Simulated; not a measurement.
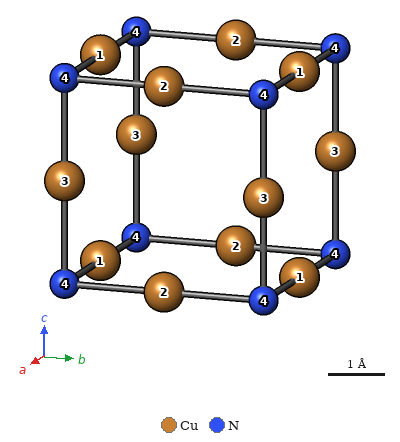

*The structure as given in the input (ball-and-stick view of the cell of the calculation, seen slightly off an axis; atoms are numbered from 1 in the order of the input).*

Near neighbours in the crystal (not all of them lie inside the picture): Cu has 2 N at 1.91 Å; N has 6 Cu at 1.91 Å.

**Cu3N: band-structure calculation**

The run: band-structure calculation of Cu3N (Pm-3m, 4 atoms in the cell). Method and program: DFT, PBE, all-electron LAPW, scalar-relativistic, no spin polarisation.

Figures and captions count atoms from 1; the log counts them from 0 in places.

What the program printed:
```
Cu: projections on atomic orbitals take those of the free atom 1s2 2s2 2p6 3s2 3p6 3d10 4s1, of charge +0.00 (hamiltonian.pseudopotentials.projection_atoms)
N: projections on atomic orbitals take those of the free atom 1s2 2s2 2p3, of charge +0.00 (hamiltonian.pseudopotentials.projection_atoms)
LAPW: plane waves up to 11.154 Å⁻¹, error target 5.0e-4 eV per atom; small_component_spin mean_spin; N in spheres of 0.840 Å, 7 of its electrons in bands, Dirac shells []; Cu in spheres of 1.073 Å, 19 of its electrons in bands, Dirac shells [] (how accurate: hamiltonian.pseudopotentials.lapw.basis_error, Limitations)
Engine: dft, x86_64-unknown-linux-gnu
Pseudopotentials: kind: all_electron
Pseudopotential: Cu, LAPW, valence charge 19, lapw/all_electron/scalar/gaussian/Cu, Koelling and Harmon's equation, gaussian nucleus
Pseudopotential: N, LAPW, valence charge 7, lapw/all_electron/scalar/gaussian/N, Koelling and Harmon's equation, gaussian nucleus
Functional definition: PBE
  parameter kappa = 0.804
  parameter beta = 0.06672455060314922
  exchange = pbe_x(kappa = kappa, mu = beta*pi^2/3)
  correlation = pbe_c(beta = beta)
Crystal: 4 atoms, lattice volume = 56.056 Å³
Basis set: ecut = 474.0087060494488 eV, 1357 PW (Γ), exchange–correlation at level 2
Bands: 39, of which v1, the nominal top of the filled ones, is band 32 counted from 1 (31 counted from 0)
Symmetry: 48 space group operations
Space group: Pm-3m (ITA 221), of the structure as read, at distance tolerance 3.8e-5 Å
k-points: 56 of 1000
Non-local potential: Cu, projectors of the file, none
Non-local potential: N, projectors of the file, none
Initial density: superposition of atomic densities (chi_scale 0.1, normalization cell, long waves kept (reshape's long-wave potential 0.02 eV rms))
Initial wavefunctions: plane waves of lowest kinetic energy (no species holds an atomic orbital)
Functional: x = pbe(κ = 0.804, μ = 0.2195149727645171), c = pbe(β = 0.06672455060314922)
iter 1 solved again at ethr=1.36e-2 eV; its pass at ethr=1.00e-1 eV (dr2=8.69e0 eV) is discarded
SCF iter   1: F=—  HF=-136596.401538 eV  |F-HF|=—  |Δ(HF+E_count)|=         —  Δρ=1.19e-1  dr2=8.71e0  ethr=1.36e-2  ⟨swp⟩=2.0  Hψ=13850  notcnv=0
preconditioner: auto → Resta (q_TF=auto, 2.789 Å⁻¹)  ε∞=12.9  [insulator: Δε(μ)=0.161 eV  Ē_g=8.851 eV  σ=0.050 eV  W_gap=0.66  n_scr=18 (ndim 8)  ℏωp=30.6 eV  f_vac=0.142  D(μ)=0.46/eV (n_scr^D=0)  ε∞_Penn≈12.9]
SCF iter   2: F=—  HF=-136597.855169 eV  |F-HF|=—  |Δ(HF+E_count)|=    1.45e0  Δρ=5.67e-2  dr2=1.72e0  ethr=1.36e-2  ⟨swp⟩=3.0  Hψ=7077  notcnv=0
SCF iter   3: F=—  HF=-136591.983282 eV  |F-HF|=—  |Δ(HF+E_count)|=    5.87e0  Δρ=1.97e-2  dr2=4.36e-1  ethr=2.69e-3  ⟨swp⟩=3.0  Hψ=7325  notcnv=0
SCF iter   4: F=—  HF=-136591.871330 eV  |F-HF|=—  |Δ(HF+E_count)|=         —  Δρ=1.37e-2  dr2=1.69e-1  ethr=6.82e-4  ⟨swp⟩=2.0  Hψ=6581  notcnv=0
the basis was enlarged: its passes take 1.1 MiB over the memory plan, 1 of 1 planned eigensolver slots
SCF iter   5: F=—  HF=-136591.843883 eV  |F-HF|=—  |Δ(HF+E_count)|=   2.74e-2  Δρ=6.15e-3  dr2=2.05e-2  ethr=2.64e-4  ⟨swp⟩=2.2  Hψ=6647  notcnv=0
SCF iter   6: F=—  HF=-136591.829116 eV  |F-HF|=—  |Δ(HF+E_count)|=   1.48e-2  Δρ=2.79e-3  dr2=4.63e-3  ethr=3.20e-5  ⟨swp⟩=2.0  Hψ=6195  notcnv=0
iter 7 solved again at ethr=5.82e-7 eV; its pass at ethr=7.24e-6 eV (dr2=3.72e-4 eV) is discarded
SCF iter   7: F=—  HF=-136591.826437 eV  |F-HF|=—  |Δ(HF+E_count)|=   2.68e-3  Δρ=5.02e-4  dr2=3.73e-4  ethr=5.82e-7  ⟨swp⟩=2.0  Hψ=10631  notcnv=0
SCF iter   8: F=—  HF=-136591.826442 eV  |F-HF|=—  |Δ(HF+E_count)|=   5.61e-6  Δρ=2.30e-4  dr2=4.52e-5  ethr=5.82e-7  ⟨swp⟩=2.9  Hψ=6299  notcnv=0
SCF iter   9: F=—  HF=-136591.826449 eV  |F-HF|=—  |Δ(HF+E_count)|=   7.06e-6  Δρ=7.29e-5  dr2=4.70e-6  ethr=7.06e-8  ⟨swp⟩=2.9  Hψ=6275  notcnv=0
SCF iter  10: F=—  HF=-136591.826452 eV  |F-HF|=—  |Δ(HF+E_count)|=   3.02e-6  Δρ=3.80e-5  dr2=7.61e-7  ethr=7.34e-9  ⟨swp⟩=3.0  Hψ=6517  notcnv=0
SCF iter  11: F=-136591.826452 eV  HF=-136591.826452 eV  |F-HF|=2.68e-8  |Δ(HF+E_count)|=   2.03e-7  Δρ=7.58e-6  dr2=3.81e-8  ethr=1.19e-9  ⟨swp⟩=3.0  Hψ=6380  notcnv=0
SCF 1 converged in 11 iterations: F = -136591.826452 eV  dr2 = 3.81e-8
```

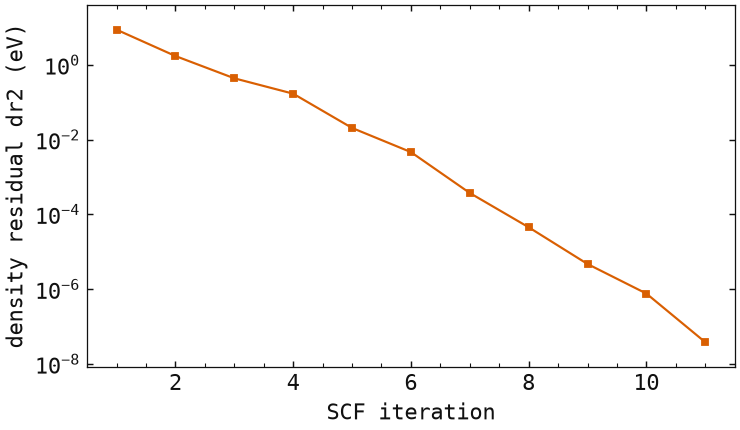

*Convergence of the self-consistent field: density residual dr2 against the SCF iteration.*

The residual falls at every step.

```
NSCF: frozen V_eff on 99 k-points
SCF converged after 11 iterations
Free energy (F): -136591.826452 eV
Harris-Foulkes:  -136591.826452 eV  (|F-HF|=2.68e-8)
Internal energy: -136591.825769 eV  (E = F + TS)
E sigma→0 (E₀):  -136591.826111 eV
Entropy (-TS):   -0.000684 eV (-0.171 meV/atom)
Fermi energy:    11.051707 eV
--- Per-component energies (eV) ---
  E_band       = -2136.433034
  E_kinetic    = 138909.649017
  E_xc         = -5708.010349
  E_electrostatic = -269793.464437  (all electrons and nuclei)
  E_smearing   = -0.000684  (= −TS)
  E_closure    = 0.000000  (closes the sum)
  E_atoms      = -136573.339885  (free atoms, spherical and without spin; not in F)
  Σ components = -136591.826452   (vs F -136591.826452, Δ=0.00e0)
  Basis errors (estimates in eV, not in F): energy 2.2e-4 per atom: plane waves 2.0e-4 (1.2e-4 summed), levels above the bands 1.1e-80, relativity 2.4e-8, radial functions 2.3e-5, core shells 6.3e-9; eigenvalues (radial functions only) 3.7e-6; not estimated: angular momenta, meshes, grids; target (lapw.basis_error) 5.0e-4; muffin-tin radii N 0.840 Å, Cu 1.073 Å
--- Forces (eV/Å), atoms counted from 1 ---
  atom   1  Cu     0.00000000    -0.00000000     0.00000000
  atom   2  Cu     0.00000000     0.00000000     0.00000000
  atom   3  Cu     0.00000000    -0.00000000    -0.00000000
  atom   4  N     -0.00000000    -0.00000000    -0.00000000
  max |Σ_I F_I| component: 9.47e-30 eV/Å
--- Stress (GPa, compression-positive) ---
       -0.047396       0.000000       0.000000
        0.000000      -0.047396       0.000000
        0.000000       0.000000      -0.047396
  P = ⅓ Tr σ = -0.0474 GPa (-0.474 kbar)
--- Band table (eV; the first three rows and the last of 56) ---
  k-point 0: bands = ["-366.8799", "-101.6092", "-101.6030", "-101.6030", "-59.1696", "-59.1696", "-59.1696", "-58.9083", "-58.9083", "-58.9083", "-58.9050", "-58.9050", "-58.9050", "-5.8582", "5.7293", "6.1747", "6.1747", "6.1747", "7.1259", "7.1259", "7.1259", "7.5232", "7.5232", "8.4424", "8.4424", "8.6186", "8.6186", "8.6186", "9.1480", "9.1480", "9.1480", "9.1793", "11.9045", "16.1332", "16.1332", "17.4765", "17.4765", "17.4765", "23.0567"]
  k-point 1: bands = ["-366.8799", "-101.6091", "-101.6031", "-101.6030", "-59.1695", "-59.1695", "-59.1694", "-58.9085", "-58.9083", "-58.9083", "-58.9051", "-58.9051", "-58.9050", "-5.8218", "5.5707", "6.0392", "6.0656", "6.0656", "7.1363", "7.2340", "7.2340", "7.5316", "7.5651", "8.4433", "8.5934", "8.6078", "8.6198", "8.6198", "9.1480", "9.1548", "9.1750", "9.1750", "12.0208", "15.6315", "16.1930", "17.5245", "17.5245", "18.0477", "22.4485"]
  k-point 2: bands = ["-366.8799", "-101.6087", "-101.6035", "-101.6030", "-59.1693", "-59.1693", "-59.1691", "-58.9089", "-58.9081", "-58.9081", "-58.9054", "-58.9054", "-58.9050", "-5.7238", "4.9007", "5.8522", "5.8522", "6.1743", "7.1643", "7.4366", "7.4366", "7.5381", "7.6833", "8.4452", "8.5788", "8.6228", "8.6228", "8.7608", "9.0833", "9.1482", "9.2566", "9.2566", "12.2801", "14.9137", "16.3774", "17.6567", "17.6567", "19.0855", "21.2333"]
  k-point 55: bands = ["-366.8799", "-101.6051", "-101.6051", "-101.6051", "-59.2041", "-59.1503", "-59.1503", "-58.9229", "-58.9229", "-58.9229", "-58.8921", "-58.8921", "-58.8921", "-4.5787", "3.2351", "3.2351", "3.2351", "7.3753", "7.9863", "7.9863", "7.9863", "8.0060", "8.0060", "8.0060", "8.8064", "8.8064", "9.1028", "9.1028", "9.1028", "10.9286", "10.9286", "10.9286", "11.7451", "11.7451", "11.7451", "17.0649", "18.8431", "18.8431", "18.8431"]
--- Löwdin populations: 4 sites ---
  site symbol       q [e]
     0     Cu     28.4803
     1     Cu     28.4803
     2     Cu     28.4803
     3      N      8.2385
  spilling = 0.003409 (of n_electrons = 94.000000)
```

File populations.tsv:
```
# site	symbol	l	j	q
# orbitals = lowdin
# n_electrons = 94.000000
# spilling = 0.003409
# projection_atom_Cu: 1s2 2s2 2p6 3s2 3p6 3d10 4s1
# projection_atom_N: 1s2 2s2 2p3
0	Cu	0_1S	-	1.999992
0	Cu	0_2S	-	1.999577
0	Cu	0_3S	-	1.988709
0	Cu	0_4S	-	0.794496
0	Cu	1_2P	-	5.999998
0	Cu	1_3P	-	5.998924
0	Cu	2_3D	-	9.698652
1	Cu	0_1S	-	1.999992
1	Cu	0_2S	-	1.999577
1	Cu	0_3S	-	1.988709
1	Cu	0_4S	-	0.794496
1	Cu	1_2P	-	5.999998
1	Cu	1_3P	-	5.998924
1	Cu	2_3D	-	9.698652
2	Cu	0_1S	-	1.999992
2	Cu	0_2S	-	1.999577
2	Cu	0_3S	-	1.988709
2	Cu	0_4S	-	0.794496
2	Cu	1_2P	-	5.999998
2	Cu	1_3P	-	5.998924
2	Cu	2_3D	-	9.698652
3	N	0_1S	-	1.997650
3	N	0_2S	-	1.596752
3	N	1_2P	-	4.644094
```

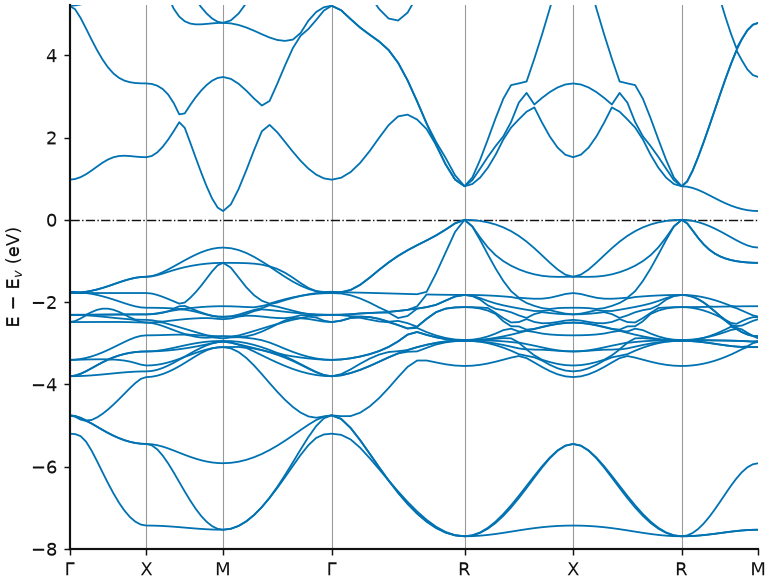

*Band structure along Γ–X–M–Γ–R–X–R–M, with energies from the valence-band top.*

There is a gap of 0.21 eV on this path, indirect, from R to M.

The run was set up as follows.

The input:
```yaml
crystal:
  lattice:
    - [3.8271401169, 0.0, 0.0]
    - [0.0, 3.8271401169, 0.0]
    - [0.0, 0.0, 3.8271401169]
  atoms:
    - { symbol: Cu, position: [0.5, 0.0, 0.0] }
    - { symbol: Cu, position: [0.0, 0.5, 0.0] }
    - { symbol: Cu, position: [0.0, 0.0, 0.5] }
    - { symbol: "N", position: [0.0, 0.0, 0.0] }
kpoints:
  mp_grid: { grid: [10, 10, 10] }
  band_path:
    path:
      - [0.0, 0.0, 0.0]
      - [0.0, 0.5, 0.0]
      - [0.5, 0.5, 0.0]
      - [0.0, 0.0, 0.0]
      - [0.5, 0.5, 0.5]
      - [0.0, 0.5, 0.0]
      - [0.5, 0.5, 0.5]
      - [0.5, 0.5, 0.0]
    npoints: 14
scf:
  occupations: { method: fermi_dirac, width: 0.05 }
hamiltonian:
  xc: pbe
  pseudopotentials: { kind: all_electron, lapw: { basis_error: 0.0005 } }
output:
  forces: true
  stress: true
  eigenvalues: true
  populations: true
```

Launched with:
```bash
dft run input.yaml --threads 1 --pin off --max-ram 3072MiB --backend cpu --events-out ev --progress --plain --runs-dir out
```

Key numbers:

| quantity | value |
| --- | --- |
| outcome | converged |
| space group (tolerance 0.01 Å) | Pm-3m (221) |
| electrons in bands | 64 |
| free energy | −136591.8265 eV |
| Fermi energy | 11.052 eV |
| pressure | −0.05 GPa |
| electronic character | gap of 0.21 eV |
| largest force (length of the vector) | under 0.001 eV/Å |
| hardware | 1 thread of Intel Xeon (Granite Rapids), 64 GiB of memory available, shared host |
| wall time | 67 s |
| peak memory | 0.74 GiB |
